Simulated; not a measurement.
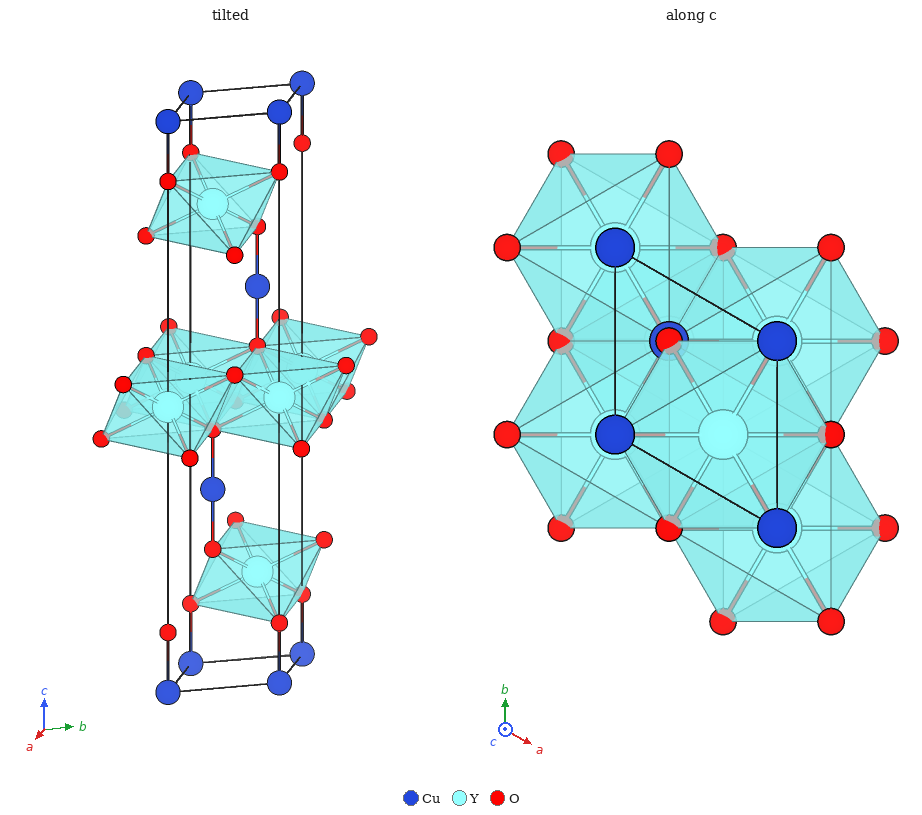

A polyhedral rendering, viewed slightly off an axis and along the c axis. Lines trace the edges of the conventional unit cell. Some atoms of the next cells are drawn as well.

YCuO$_{2}$, delafossite (3R) type, space group R-3m (No. 166), a = 3.395 Å, b = 3.395 Å, c = 16.996 Å, α = 90.00°, β = 90.00°, γ = 120.00°. The model was built from a structure type filled with these elements by a generator (whether the compound takes this form wasn't checked). The cell was then strained or its atoms displaced on purpose. It was run through an electronic-structure code as a DFT input.

This one geometry was computed with an electronic-structure code (DFT, plane waves, PAW) at three levels of theory: PBE, r2SCAN and HSE06. It was relaxed with r2SCAN and then strained.

Q: Which level gives the highest pressure at this volume, and what does that say about its equilibrium volume?

A: Highest: PBE (13.5 GPa), which points to the largest equilibrium volume. Lowest, with the smallest volume: r2SCAN (11.0 GPa) and HSE06 (11.2 GPa). Levels within 0.5 GPa of each other can't be told apart.

Q: How does the band gap change with the level of theory?

A: PBE: a gap of 2.68 eV, indirect, though the smallest direct gap is only 10 meV larger; r2SCAN: a gap of 2.91 eV, indirect; HSE06: a gap of 3.89 eV, indirect.

Q: Collect the results in a table.

A:
| level | cutoff (eV) | k-mesh of the run's cell | gap (eV) | pressure (GPa) |
| --- | --- | --- | --- | --- |
| PBE | 420 | 8×8×8 | 2.68 | 13.5 |
| r2SCAN | 500 | 8×8×8 | 2.91 | 11.0 |
| HSE06 | 420 | 6×6×6 | 3.89 | 11.2 |

Gaps are taken on the k-mesh, the band path or extra points of each run.

Wall times with 4 atoms in the input: PBE single point, 3.8 s; r2SCAN single point, 5.4 s; HSE06 single point, 89 s. They ran on 4 threads (processor not recorded). This isn't a like-for-like benchmark. The program was a development build.
